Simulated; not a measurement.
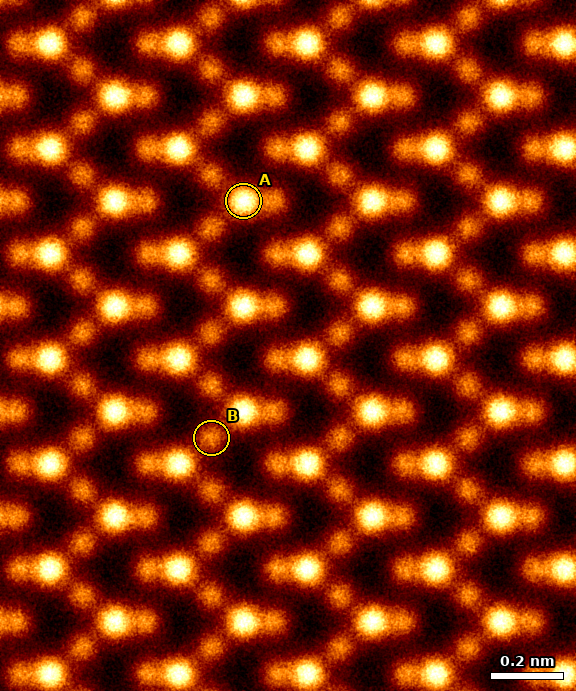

iDPC-like image of Ti (Pm-3n, No. 223) along [211]. Simulated as the projected potential of neutral atoms (B = 0.5 Å²) blurred by a 0.50 Å probe, the thin-sample limit of integrated differential phase contrast. Shot noise was added. Structure: coordinates from a relaxation with DFT, r2SCAN, plane waves (500 eV) with PAW, scalar-relativistic; the starting structure was generated, so it need not be a known form of this composition.

```
Ti
1.0
     5.18935    0.00000    0.00000
     0.00000    5.18935    0.00000
     0.00000    0.00000    5.18935
Ti
8
Cartesian
  0.0000 0.0000 0.0000
  2.5947 2.5947 2.5947
  1.2973 0.0000 2.5947
  3.8920 0.0000 2.5947
  2.5947 1.2973 0.0000
  2.5947 3.8920 0.0000
  0.0000 2.5947 1.2973
  0.0000 2.5947 3.8920
```

### What lies under each ring?

A: Ti (2 Ti per 12.71 Å along the beam; the brightest kind). B: Ti (1 Ti per 12.71 Å along the beam; about 50 % of the brightest peak). Brightness is counted from the darkest point of the image.

Timing: the r2SCAN relaxation behind this (8 atoms in its input) took 48 s of wall time on 2 threads (processor not recorded). The program was a development build.
